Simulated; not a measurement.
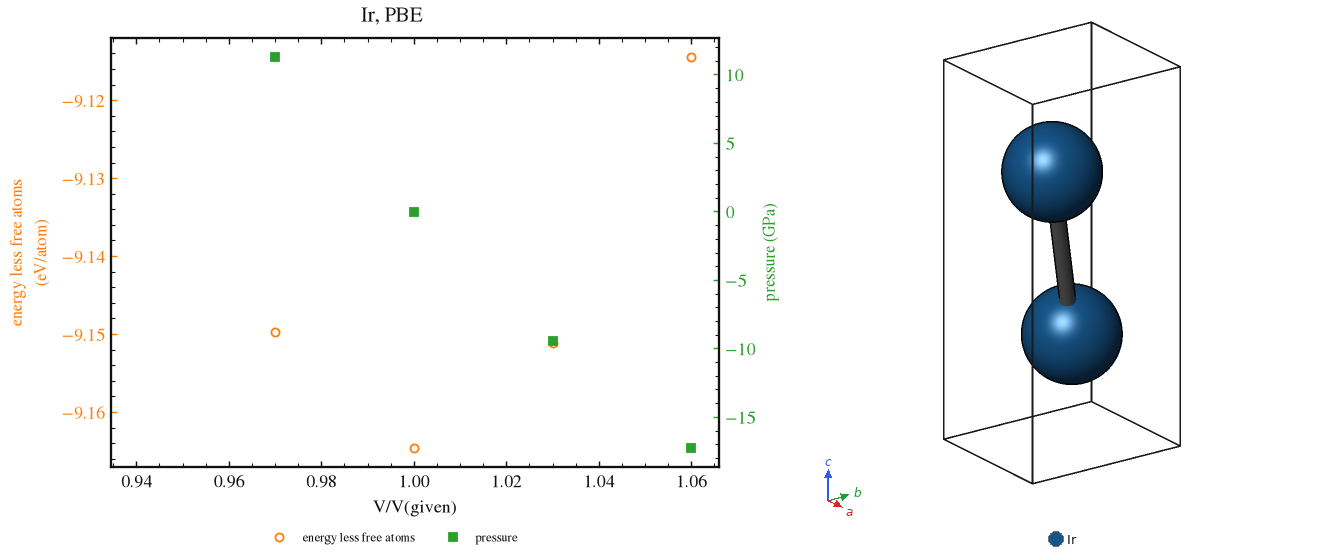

The figure shows the energy less free atoms and pressure against V/V(given) for Ir, space group P6_3/mmc (No. 194). The conventional cell is drawn beside the plot.

Structure:
```
CELL_PARAMETERS angstrom
2.74856 0.00000 0.00000
-1.37428 2.38033 0.00000
0.00000 0.00000 4.45166
ATOMIC_POSITIONS crystal
Ir 0.33333 0.66667 0.25000
Ir 0.66667 0.33333 0.75000
```

Computed with an electronic-structure code: periodic Kohn-Sham DFT of a crystal at fixed atoms, scaled to the stated factor times the given cell; pressure positive in compression, energy less spherical unpolarised free atoms. Level: PBE.

- method: all-electron LAPW
- relativity: scalar
- k mesh: 15×15×8
- occupations: Fermi–Dirac
- smearing width: 0.03 eV
- basis error target: 1 (meV/atom)
- nucleus: Gaussian

V(given) is 14.56 Å³/atom.

The point at V/V(given) 0.941 is left out of the plot. What does the calculation give there?

| V/V(given) | energy less free atoms (eV/atom) | pressure (GPa) |
| --- | --- | --- |
| 0.941 | −9.1023 | 24.6 |

Limits of the calculation: no spin-orbit coupling on heavy atoms; the atomic fractions, and in a volume scan the shape, are frozen while scaling, which makes layered, chain and framework solids too stiff.

Time and hardware: 5 timed runs behind this (inputs of 2 atoms) took 96 s to 2.7 min of wall time each (median 98 s), on one thread of Arm Neoverse N1. Launch command: `dft run input.yaml --threads 1 --pin off --max-ram 2048MiB --backend cpu --events-out ev --progress --plain --runs-dir out`. The hosts were shared, so the times are rough. The program was a development build.
